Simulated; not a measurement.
## Phonon calculation, with input and output: HfOs (part 1 of 2)

The run: phonon calculation of HfOs (Pm-3m, 2 atoms in the cell). Method and program: DFT PBEsol, scalar-relativistic, plane waves, PAW, no spin polarisation.

It belongs to a series of runs on one base structure; here: electron-phonon coupling, resistivity and closed forms of Tc. Figures and captions count atoms from 1; the log counts them from 0 in places.

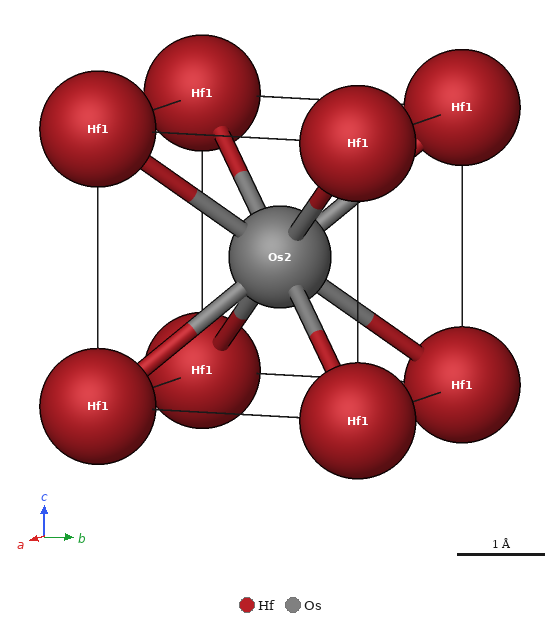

Fig. 1: The structure as given in the input (ball-and-stick view of the cell of the calculation, seen slightly off an axis; atoms are numbered from 1 in the order of the input).

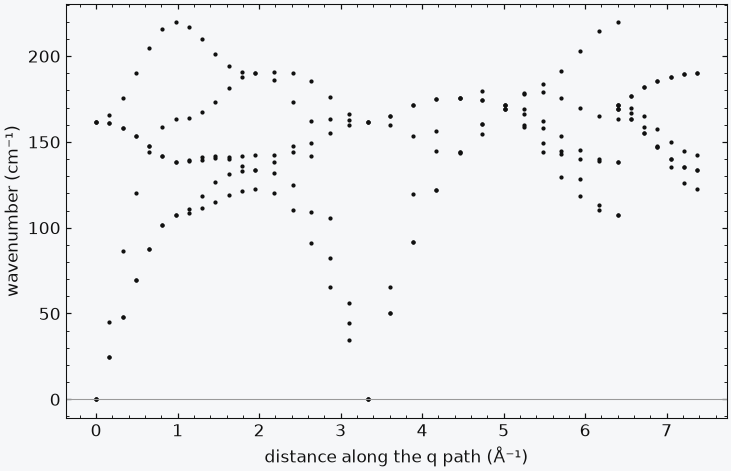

Fig. 2: Phonon frequencies along the path of the input (imaginary ones negative). The highest is 220 cm⁻¹; no branch is clearly imaginary on this path.

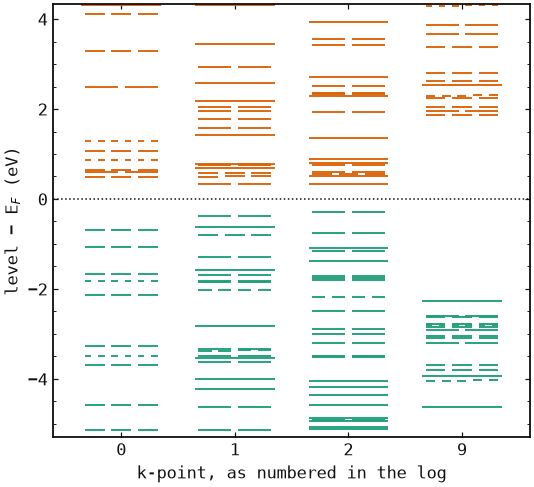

Fig. 3: Kohn–Sham levels near the Fermi level (dotted) at the few k-points that the log prints; levels within 0.02 eV of each other stand side by side. The system is metallic on the full mesh.

The input that produced these results follows, with the program's output.

Input:
```yaml
crystal:
  lattice:
    - [3.2217272656, 0.0, 0.0]
    - [0.0, 3.2217272656, 0.0]
    - [0.0, 0.0, 3.2217272656]
  atoms:
    - { symbol: Hf, position: [0.0, 0.0, 0.0] }
    - { symbol: Os, position: [0.5, 0.5, 0.5] }
basis:
  ecutwfc: 420
  ecutrho_ratio: 4
kpoints:
  mp_grid: { grid: [10, 10, 10] }
hamiltonian:
  xc: pbesol
scf:
  occupations: { method: methfessel_paxton, width: 0.2 }
output: {}
phonons:
  supercell: [2, 2, 2]
  qpath:
    path:
      - [[0.0, 0.0, 0.0], [0.0, 0.5, 0.0], [0.5, 0.5, 0.0], [0.0, 0.0, 0.0], [0.5, 0.5, 0.5], [0.0, 0.5, 0.0]]
      - [[0.5, 0.5, 0.5], [0.5, 0.5, 0.0]]
    npoints: 6
  electrical_resistivity: { mesh: [20, 20, 20], temperatures: [50, 100, 200, 300, 500] }
  superconductivity: { mesh: [20, 20, 20], eliashberg_equations: false }
```

Command:
```bash
dft run input.yaml --threads 8 --pin off --max-ram 15360MiB --backend cpu --events-out ev --progress --plain --runs-dir out
```

Output:
```
Engine: dft, aarch64-unknown-linux-gnu
Pseudopotentials: kind: paw
Pseudopotential: Hf, paw, valence charge 26, recommended cutoff 420 eV (normal), Hf.paw
Pseudopotential: Os, paw, valence charge 16, recommended cutoff 420 eV (normal), Os.paw
Functional definition: PBEsol
  exchange = pbesol_x
  correlation = pbesol_c
Crystal: 16 atoms, lattice volume = 267.520 Å³
Basis set: ecut = 420 eV, 5185 PW (Γ), exchange–correlation on 90×90×90 points (8 copies of the dense FFT grid, shifted against one another)
Bands: 208, of which v1, the nominal top of the filled ones, is band 168 counted from 1 (167 counted from 0)
Symmetry: 384 space group operations
k-points: 10 of 125
Non-local potential: Hf, projectors of the file, l = 0: 3, l = 1: 2, l = 2: 2, l = 3: 3
Non-local potential: Os, projectors of the file, l = 0: 3, l = 1: 2, l = 2: 2, l = 3: 1
PAW form: soft (Blöchl's): semilocal exchange-correlation on the pseudo side does not see the compensation charge
PAW frozen core: Hf, regenerated for the run's functional, and the local potential with it (the file was generated under x = pbe(κ = 0.804, μ = 0.2195149727645171), c = pbe(β = 0.06672455060314922))
PAW frozen core: Os, regenerated for the run's functional, and the local potential with it (the file was generated under x = pbe(κ = 0.804, μ = 0.2195149727645171), c = pbe(β = 0.06672455060314922))
PAW one-centre angular grid: Hf, 590 points (default); XC on 64 Gauss nodes
PAW one-centre angular grid: Os, 590 points (default); XC on 64 Gauss nodes
Initial density: handed on by an earlier stage of this run
Initial wavefunctions: those handed on with the density
Functional: x = pbesol(κ = 0.804, μ = 0.12345679012345678), c = pbesol(β = 0.046)
SCF iter   1: F=—  HF=-214803.033919 eV  |F-HF|=—  |Δ(HF+E_count)|=         —  Δρ=6.34e-8  dr2=8.57e-12  ethr=1.00e-12  ⟨swp⟩=3.0  Hψ=5197  notcnv=0
preconditioner: auto → Kerker (q_TF=auto, 2.834 Å⁻¹)  [metal: Δε(μ)=0.125 eV  Ē_g=15.120 eV  σ=0.200 eV  W_gap=0.47  n_scr=92 (ndim 8)  ℏωp=36.3 eV  f_vac=0.000  D(μ)=3.05/eV (n_scr^D=18)]
SCF iter   2: F=-214803.033919 eV  HF=-214803.033919 eV  |F-HF|=1.46e-10  |Δ(HF+E_count)|=  8.73e-11  S|Δr|=    0.00e0  Δρ=4.29e-8  dr2=3.52e-12  ethr=1.00e-12  ⟨swp⟩=3.8  Hψ=5335  notcnv=0
SCF 1 converged in 2 iterations: F = -214803.033919 eV  dr2 = 3.52e-12
  greatest PAW one-centre occupation: 1.000 electrons in one spin orbital (limit 2), on the Os atom at site 15 (counted from 0), in its partial waves of l = 0
Crystal: 2 atoms, lattice volume = 33.440 Å³
Basis set: ecut = 420 eV, 619 PW (Γ), exchange–correlation on 48×48×48 points (8 copies of the dense FFT grid, shifted against one another)
Bands: 26, of which v1, the nominal top of the filled ones, is band 21 counted from 1 (20 counted from 0)
Symmetry: 48 space group operations
k-points: 56 of 1000
Initial density: read from a saved state, or passed on in memory by an earlier SCF of this step, an earlier step, the calling program or the single point that the run made first
Initial wavefunctions: pseudopotential atomic-orbital guess
iter 1 solved again at ethr=2.00e-9 eV; its pass at ethr=3.10e-3 eV (dr2=8.41e-7 eV) is discarded
SCF iter   1: F=—  HF=-26850.379257 eV  |F-HF|=—  |Δ(HF+E_count)|=         —  Δρ=3.23e-7  dr2=3.70e-11  ethr=2.00e-9  ⟨swp⟩=3.9  Hψ=10320  notcnv=0
preconditioner: auto → Kerker (q_TF=auto, 2.834 Å⁻¹)  [metal: Δε(μ)=0.125 eV  Ē_g=15.141 eV  σ=0.200 eV  W_gap=0.47  n_scr=18 (ndim 8)  ℏωp=36.3 eV  f_vac=0.000  D(μ)=0.38/eV (n_scr^D=0)]
SCF iter   2: F=-26850.379240 eV  HF=-26850.379240 eV  |F-HF|=3.64e-12  |Δ(HF+E_count)|=   1.69e-5  S|Δr|=    0.00e0  Δρ=1.33e-7  dr2=3.35e-12  ethr=1.00e-12  ⟨swp⟩=5.8  Hψ=5325  notcnv=0
SCF 2 converged in 2 iterations: F = -26850.379240 eV  dr2 = 3.35e-12
  greatest PAW one-centre occupation: 1.000 electrons in one spin orbital (limit 2), on the Os atom at site 1 (counted from 0), in its partial waves of l = 0
phonons: the bands overlap, so this run is a metal and interpolates without the dipole-dipole term. If the crystal is really an insulator or semiconductor, its LO-TO splitting is missing
Symmetry: 8 space group operations
k-points: 18 of 125 (time reversal used)
iter 1 solved again at ethr=2.43e-8 eV; its pass at ethr=3.10e-3 eV (dr2=8.18e-5 eV) is discarded
SCF iter   1: F=—  HF=-214803.034111 eV  |F-HF|=—  |Δ(HF+E_count)|=         —  Δρ=1.21e-4  dr2=8.56e-5  ethr=2.43e-8  ⟨swp⟩=2.1  Hψ=12741  notcnv=0  defer=18
SCF iter   2: F=—  HF=-214803.034094 eV  |F-HF|=—  |Δ(HF+E_count)|=   1.64e-5  S|Δr|=    0.00e0  Δρ=6.77e-5  dr2=3.43e-5  ethr=2.43e-8  ⟨swp⟩=1.4  Hψ=3605  notcnv=0  defer=18
SCF iter   3: F=—  HF=-214803.034085 eV  |F-HF|=—  |Δ(HF+E_count)|=   9.00e-6  S|Δr|=    0.00e0  Δρ=1.33e-5  dr2=2.01e-6  ethr=1.02e-8  ⟨swp⟩=2.0  Hψ=5527  notcnv=0  defer=18
SCF iter   4: F=—  HF=-214803.033872 eV  |F-HF|=—  |Δ(HF+E_count)|=   2.14e-4  S|Δr|=    0.00e0  Δρ=7.17e-6  dr2=2.97e-7  ethr=5.97e-10  ⟨swp⟩=2.0  Hψ=5582  notcnv=0  defer=18
SCF iter   5: F=—  HF=-214803.033872 eV  |F-HF|=—  |Δ(HF+E_count)|=   1.97e-7  S|Δr|=    0.00e0  Δρ=3.93e-6  dr2=1.31e-7  ethr=8.84e-11  ⟨swp⟩=2.1  Hψ=6150  notcnv=0  defer=18
SCF iter   6: F=—  HF=-214803.033872 eV  |F-HF|=—  |Δ(HF+E_count)|=   2.33e-8  S|Δr|=    0.00e0  Δρ=1.28e-6  dr2=2.32e-8  ethr=3.89e-11  ⟨swp⟩=2.0  Hψ=4131  notcnv=0  defer=18
SCF iter   7: F=—  HF=-214803.033872 eV  |F-HF|=—  |Δ(HF+E_count)|=   4.13e-9  S|Δr|=    0.00e0  Δρ=4.15e-7  dr2=8.66e-10  ethr=6.89e-12  ⟨swp⟩=2.0  Hψ=5529  notcnv=0  defer=18
SCF iter   8: F=—  HF=-214803.033872 eV  |F-HF|=—  |Δ(HF+E_count)|=  1.46e-10  S|Δr|=    0.00e0  Δρ=1.69e-7  dr2=1.07e-10  ethr=1.00e-12  ⟨swp⟩=2.0  Hψ=4762  notcnv=0  defer=18
SCF iter   9: F=—  HF=-214803.033872 eV  |F-HF|=—  |Δ(HF+E_count)|=  5.82e-11  S|Δr|=    0.00e0  Δρ=7.21e-8  dr2=1.70e-11  ethr=1.00e-12  ⟨swp⟩=2.1  Hψ=3705  notcnv=0  defer=18
SCF iter  10: F=-214803.033872 eV  HF=-214803.033872 eV  |F-HF|=2.91e-11  |Δ(HF+E_count)|=    0.00e0  S|Δr|=    0.00e0  Δρ=2.31e-8  dr2=1.35e-12  ethr=1.00e-12  ⟨swp⟩=6.2  Hψ=17877  notcnv=0
SCF 3 converged in 10 iterations: F = -214803.033872 eV  dr2 = 1.35e-12
  greatest PAW one-centre occupation: 1.000 electrons in one spin orbital (limit 2), on the Os atom at site 7 (counted from 0), in its partial waves of l = 0
Symmetry: 4 space group operations
k-points: 27 of 125 (time reversal used)
iter 1 solved again at ethr=1.16e-8 eV; its pass at ethr=3.10e-3 eV (dr2=3.91e-5 eV) is discarded
SCF iter   1: F=—  HF=-214803.034091 eV  |F-HF|=—  |Δ(HF+E_count)|=         —  Δρ=1.61e-4  dr2=2.22e-5  ethr=1.16e-8  ⟨swp⟩=2.7  Hψ=20646  notcnv=0  defer=27
preconditioner: auto → Kerker (q_TF=auto, 2.834 Å⁻¹)  [metal: Δε(μ)=0.125 eV  Ē_g=15.121 eV  σ=0.200 eV  W_gap=0.47  n_scr=92 (ndim 8)  ℏωp=36.3 eV  f_vac=0.000  D(μ)=3.05/eV (n_scr^D=18)]
SCF iter   2: F=—  HF=-214803.033873 eV  |F-HF|=—  |Δ(HF+E_count)|=   2.18e-4  S|Δr|=    0.00e0  Δρ=9.17e-5  dr2=8.37e-6  ethr=6.60e-9  ⟨swp⟩=1.0  Hψ=4889  notcnv=0  defer=27
SCF iter   3: F=—  HF=-214803.033870 eV  |F-HF|=—  |Δ(HF+E_count)|=   2.10e-6  S|Δr|=    0.00e0  Δρ=8.68e-6  dr2=3.49e-7  ethr=2.49e-9  ⟨swp⟩=2.0  Hψ=8974  notcnv=0  defer=27
SCF iter   4: F=—  HF=-214803.033870 eV  |F-HF|=—  |Δ(HF+E_count)|=   4.10e-8  S|Δr|=    0.00e0  Δρ=3.22e-6  dr2=1.81e-8  ethr=1.04e-10  ⟨swp⟩=2.0  Hψ=9221  notcnv=0  defer=27
SCF iter   5: F=—  HF=-214803.033870 eV  |F-HF|=—  |Δ(HF+E_count)|=   3.39e-8  S|Δr|=    0.00e0  Δρ=1.12e-6  dr2=2.48e-9  ethr=5.39e-12  ⟨swp⟩=3.0  Hψ=10662  notcnv=0  defer=27
SCF iter   6: F=—  HF=-214803.033870 eV  |F-HF|=—  |Δ(HF+E_count)|=   1.14e-9  S|Δr|=    0.00e0  Δρ=4.12e-7  dr2=4.64e-10  ethr=1.00e-12  ⟨swp⟩=2.2  Hψ=8861  notcnv=0  defer=27
SCF iter   7: F=—  HF=-214803.033870 eV  |F-HF|=—  |Δ(HF+E_count)|=  1.46e-10  S|Δr|=    0.00e0  Δρ=7.51e-8  dr2=2.03e-11  ethr=1.00e-12  ⟨swp⟩=1.0  Hψ=4889  notcnv=0  defer=27
SCF iter   8: F=-214803.033870 eV  HF=-214803.033870 eV  |F-HF|=0.00e0  |Δ(HF+E_count)|=    0.00e0  S|Δr|=    0.00e0  Δρ=2.52e-8  dr2=1.34e-12  ethr=1.00e-12  ⟨swp⟩=6.3  Hψ=26718  notcnv=0
SCF 4 converged in 8 iterations: F = -214803.033870 eV  dr2 = 1.34e-12
  greatest PAW one-centre occupation: 1.000 electrons in one spin orbital (limit 2), on the Os atom at site 9 (counted from 0), in its partial waves of l = 0
Initial density: superposition of atomic densities (neutral atoms: chi_scale 0, normalization atom), corrected by the library's trained network
SCF iter   1: F=—  HF=-26850.388860 eV  |F-HF|=—  |Δ(HF+E_count)|=         —  Δρ=9.35e-3  dr2=5.96e-2  ethr=1.77e-3  ⟨swp⟩=4.1  Hψ=5078  notcnv=0
preconditioner: auto → Kerker (q_TF=auto, 2.834 Å⁻¹)  [metal: Δε(μ)=0.127 eV  Ē_g=15.183 eV  σ=0.200 eV  W_gap=0.46  n_scr=18 (ndim 8)  ℏωp=36.3 eV  f_vac=0.000  D(μ)=0.37/eV (n_scr^D=0)]
SCF iter   2: F=—  HF=-26850.382902 eV  |F-HF|=—  |Δ(HF+E_count)|=   5.96e-3  S|Δr|=    0.00e0  Δρ=5.50e-3  dr2=2.17e-2  ethr=1.42e-4  ⟨swp⟩=1.0  Hψ=1904  notcnv=0
SCF iter   3: F=—  HF=-26850.379345 eV  |F-HF|=—  |Δ(HF+E_count)|=   3.56e-3  S|Δr|=    0.00e0  Δρ=8.25e-4  dr2=3.11e-4  ethr=5.16e-5  ⟨swp⟩=2.0  Hψ=1619  notcnv=0  defer=3
SCF iter   4: F=—  HF=-26850.379371 eV  |F-HF|=—  |Δ(HF+E_count)|=   2.59e-5  S|Δr|=    0.00e0  Δρ=4.97e-4  dr2=4.51e-5  ethr=7.41e-7  ⟨swp⟩=2.0  Hψ=2552  notcnv=0  defer=3
SCF iter   5: F=—  HF=-26850.379253 eV  |F-HF|=—  |Δ(HF+E_count)|=   1.18e-4  S|Δr|=    0.00e0  Δρ=1.34e-4  dr2=2.78e-6  ethr=1.07e-7  ⟨swp⟩=3.0  Hψ=2729  notcnv=0  defer=3
SCF iter   6: F=—  HF=-26850.379240 eV  |F-HF|=—  |Δ(HF+E_count)|=   1.28e-5  S|Δr|=    0.00e0  Δρ=1.57e-5  dr2=5.40e-8  ethr=6.62e-9  ⟨swp⟩=2.4  Hψ=2451  notcnv=0  defer=3
SCF iter   7: F=—  HF=-26850.379240 eV  |F-HF|=—  |Δ(HF+E_count)|=   2.18e-7  S|Δr|=    0.00e0  Δρ=4.12e-6  dr2=2.63e-9  ethr=1.28e-10  ⟨swp⟩=3.0  Hψ=2809  notcnv=0  defer=3
SCF iter   8: F=—  HF=-26850.379240 eV  |F-HF|=—  |Δ(HF+E_count)|=  4.26e-10  S|Δr|=    0.00e0  Δρ=1.17e-6  dr2=4.36e-10  ethr=6.27e-12  ⟨swp⟩=2.0  Hψ=2363  notcnv=0  defer=3
SCF iter   9: F=-26850.379240 eV  HF=-26850.379240 eV  |F-HF|=3.27e-11  |Δ(HF+E_count)|=  4.40e-10  S|Δr|=    0.00e0  Δρ=2.94e-7  dr2=2.55e-11  ethr=1.00e-12  ⟨swp⟩=2.3  Hψ=4701  notcnv=0
SCF 5 converged in 9 iterations: F = -26850.379240 eV  dr2 = 2.55e-11
NSCF: frozen V_eff on 286 k-points
SCF converged after 2 iterations
Stability not checked: this state was not tested for a lower state beside it, because cold or Methfessel-Paxton smearing, or corrected tetrahedra, fill the levels in a way that the test cannot read (fill_not_monotonic; see scf.lower_state_search)
Free energy (F): -214803.033919 eV
Harris-Foulkes:  -214803.033919 eV  (|F-HF|=1.46e-10)
Internal energy: -214803.025893 eV  (E = F + TS)
E sigma→0 (E₀):  -214803.031913 eV
Entropy (-TS):   -0.008026 eV (-0.502 meV/atom)
Fermi energy:    24.108389 eV
--- Per-component energies (eV) ---
  E_band       = 464.905229
  E_kinetic    = 7920.820179
  E_local      = -44447.255312  (includes V_loc(G=0)·N_el)
  E_nonlocal   = -9889.388851
  E_hartree    = 20831.149833
  E_xc         = -4515.743219
  E_vxc        = -4413.287486  (∫ρ·V_xc dr)
  E_paw        = -125509.759405  (= ΣΔE_a)
  E_vpaw       = 9631.717659  (= ΣTr[D̂ρ^β])
  E_aug_tail   = -0.000524  (compensation charges beyond the density's cutoff)
  E_ewald      = -59204.840792
  E_core_change = 11.992197  (= ΣΔE_core)
  E_smearing   = -0.008026  (= −TS)
  E_closure    = 0.000000  (closes the sum)
  Σ components = -214803.033919   (vs F -214803.033919, Δ=0.00e0)
--- Forces (eV/Å), atoms counted from 1 ---
  atom   1  Hf     0.00000000    -0.00000000     0.00000000
  atom   2  Os     0.00000000    -0.00000000     0.00000000
  atom   3  Hf     0.00000000    -0.00000000    -0.00000000
  atom   4  Os     0.00000000    -0.00000000     0.00000000
  atom   5  Hf     0.00000000    -0.00000000     0.00000000
  atom   6  Os     0.00000000     0.00000000    -0.00000000
  atom   7  Hf     0.00000000    -0.00000000     0.00000000
  atom   8  Os     0.00000000     0.00000000    -0.00000000
  atom   9  Hf    -0.00000000    -0.00000000     0.00000000
  atom  10  Os     0.00000000    -0.00000000     0.00000000
  atom  11  Hf    -0.00000000    -0.00000000    -0.00000000
  atom  12  Os     0.00000000    -0.00000000    -0.00000000
  atom  13  Hf    -0.00000000    -0.00000000     0.00000000
  atom  14  Os     0.00000000     0.00000000     0.00000000
  atom  15  Hf    -0.00000000    -0.00000000    -0.00000000
  atom  16  Os     0.00000000     0.00000000    -0.00000000
  max |Σ_I F_I| component: 5.53e-28 eV/Å
--- Band table (eV; the first three rows and the last of 10) ---
```

Timing: the PBEsol phonon run behind this took 61 s of wall time on 8 threads of Arm Neoverse V2, with a peak memory of 3 GiB. The host was shared, so the time is rough. The program was a development build.
